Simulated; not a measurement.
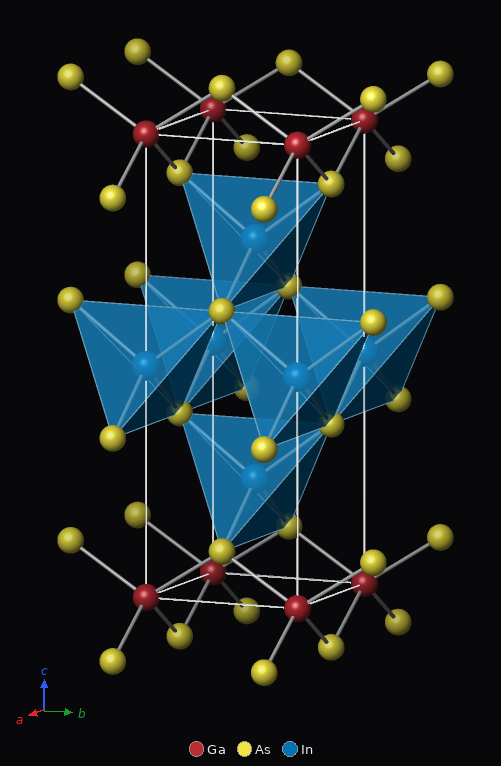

This polyhedral model is shown slightly off an axis. The parallelepiped is the conventional unit cell. Some atoms of the next cells are drawn as well.

In₃GaAs₄, space group P-4m2 (No. 115), a = 4.24 Å, b = 4.24 Å, c = 12.03 Å, α = 90.00°, β = 90.00°, γ = 90.00°.

Results below were computed with an electronic-structure code, DFT, HSE06, plane waves, PAW; the settings were E_cut = 420 eV, a 4×4×2 grid in reciprocal space, Fermi-Dirac smearing of 0.02 eV, no spin polarisation.

Metal or not?

Answer. A semiconductor at this level, with a gap of 0.49 eV, direct.

State the hydrostatic pressure.

Answer. The computed pressure is 0.1 GPa, close to zero.

The initial geometry was a structure type filled with these elements by a generator (whether the compound takes this form wasn't checked). Earlier steps of the study, as a rule a relaxation of our own, may have changed the cell and positions, so they can lie some per cent off the listed ones. The program was used for an electronic-structure calculation on it.

Cost: the HSE06 single point behind this (8 atoms in its input) needed 2.8 min on 4 threads of Arm Neoverse V2, with a peak memory of 3.8 GiB. Command: `dft run input.yaml --threads 4 --pin off --max-ram 6451MiB --backend cpu --events-out ev --progress --plain --runs-dir out`. The host was shared with other jobs. The program was a development build.
